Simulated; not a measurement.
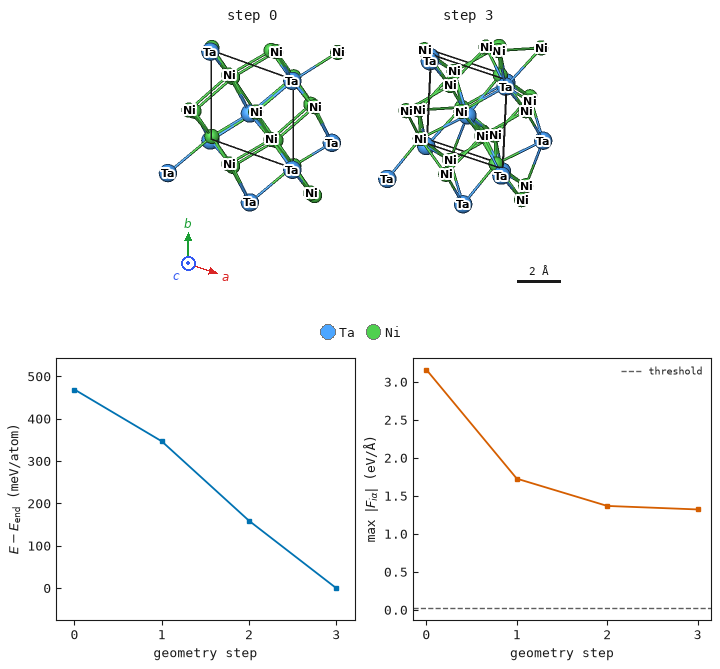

First and last geometry of a relaxation of a crystal of TaNi₃ (a generated structure, set up in P1) (coarse preliminary run), with the history of the run. A ball-and-stick model of the cell of the calculation, seen along the c axis.

Level of theory: DFT PBE, scalar-relativistic, plane waves, PAW.

Input file:
```yaml
crystal:
  lattice:
    - [-2.4293265172, 2.3335997234, 2.3542667872]
    - [2.4278057008, -2.4095460826, 2.42869233]
    - [4.9165063108, 4.8025198989, -0.0774671756]
  atoms:
    - { symbol: Ta, position: [-0.0112952748, -0.0187041158, -0.0062152437] }
    - { symbol: Ta, position: [0.4702702221, 0.4439507932, 0.4831088817] }
    - { symbol: Ni, position: [0.7891579416, 0.2457803747, 0.254691665] }
    - { symbol: Ni, position: [0.2149124328, 0.7928022799, 0.7289452384] }
    - { symbol: Ni, position: [0.2602765987, 0.7809681004, 0.2587471704] }
    - { symbol: Ni, position: [0.7289403033, 0.2379096079, 0.7718304458] }
    - { symbol: Ni, position: [0.541600686, 0.4839758498, 1.0162659022] }
    - { symbol: Ni, position: [0.0061370905, 0.0333171099, 0.4926259403] }
basis:
  ecutwfc: 420
kpoints:
  mp_grid: { grid: [6, 6, 4] }
hamiltonian:
  xc: pbe
scf:
  occupations: { method: gaussian, width: 0.2 }
  lower_state_search: "off"
output:
  forces: true
  stress: true
  eigenvalues: true
relax:
  adjacent_minimum: "off"
  f_tol: 0.025
  max_steps: 60
  cell: { stress_tol: 0.25 }
```

Command:
```bash
dft run input.yaml --threads 1 --pin off --max-ram 2560MiB --backend cpu --events-out ev --progress --plain --runs-dir out
```

### Did the run converge, and what did it change?

The run was cut off at its time limit before it had confirmed the relaxation, so the last structure need not be the relaxed one. After 3 geometry steps the energy has fallen by 469 meV per atom. The largest force component goes from 3.2 to 1.3 eV/Å. The pressure goes from 7.13 to −2.87 GPa. Ni4 moves most relative to the cell: 0.46 Å along [2 −3 −1]. Largest moves by element: Ni 0.46 Å, Ta 0.31 Å. Cell: a 4.110 → 3.774 Å (−8.2 %), b 4.195 → 4.203 Å (+0.2 %), c 6.873 → 7.117 Å (+3.6 %), α 89.6° → 92.9°, β 91.9° → 91.5°, γ 109.7° → 105.7°. Volume −2.8 %. Among the contacts that change: Ni3–Ni7 3.388 → 2.476 Å, Ta1–Ni7 3.564 → 2.835 Å, Ta2–Ni8 3.219 → 2.697 Å, Ta2–Ni5 3.035 → 2.583 Å. New bonds form: Ni3–Ni7 (3.39 → 2.48 Å). Among the angles between lasting bonds that change: Ni7–Ni3–Ni8 176.4° → 139.5°, Ni3–Ni8–Ni4 177.3° → 144.2°, Ta1–Ni7–Ni5 90.3° → 120.5°. The space group stays P1 (No. 1).

Cost: the PBE cell relaxation behind this (8 atoms in its input) was stopped at its time limit after 9.5 min of wall time on one thread of Intel Xeon at 2.7 GHz, with a peak memory of 0.77 GiB. The host was shared with other jobs. The program was a development build.
